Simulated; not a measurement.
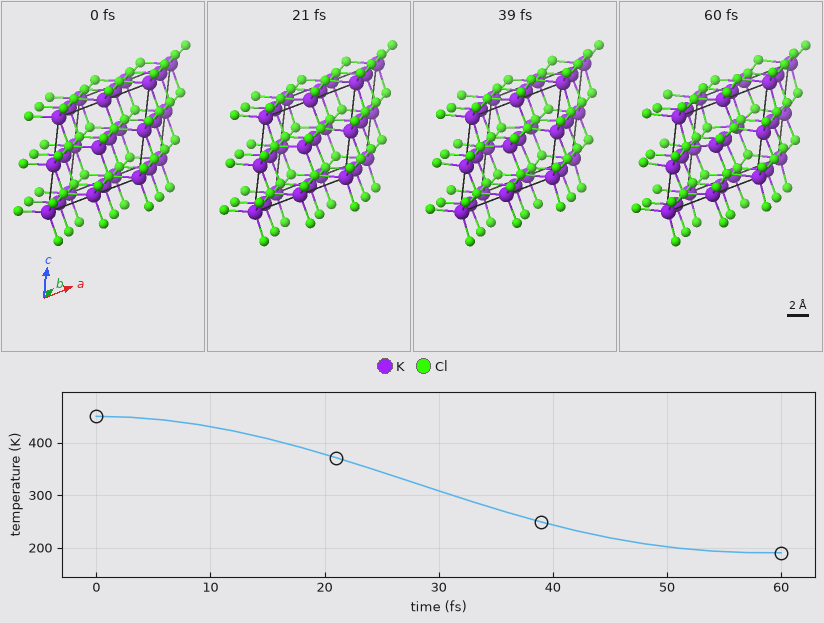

Molecular dynamics of a 16-atom cell of KCl (built on the zincblende type), 60 fs long. Frames and the history of the run. The picture is a ball-and-stick view of the reduced simulation cell, seen slightly off an axis. Bonds to atoms that aren't drawn are left out. Lengths and directions refer to the drawn axes.

The calculation used DFT, r2SCAN, plane waves, PAW. Run with plane-wave cutoff 500 eV; k-point mesh 2 × 2 × 2; Fermi-Dirac smearing 0.039 eV; constant energy (NVE); velocities drawn for 450 K; time step 3 fs.

What do the frames and curves show?

Answer. In the second half of the run the atoms are, in the root-mean-square, this far from where they began (common drift taken out): K 0.23 Å, Cl 0.18 Å. The run lasts only 60 fs, too short to tell vibration from diffusion. Over the second half the temperature averages 231 K (spread ±39 K). The potential energy still changes at the end, so equilibrium isn't shown. The potential energy in the second half lies on average 26.5 meV per atom above the first frame. The total energy stays between 0 and 0.05 meV per atom of its start. A straight-line fit has a slope that amounts to +0.059 meV per atom over 60 fs (0.2 % of the mean kinetic energy), and the ripple about it is under 0.1 % of the kinetic energy's fluctuation. With a drift under 2 % and a ripple under 7 %, the integration is accurate.

The run took 4.5 min on 4 threads of Intel(R) Xeon(R) Platinum 8375C CPU @ 2.90GHz (Ice Lake), with other jobs on the host, peak memory 3.1 GiB.
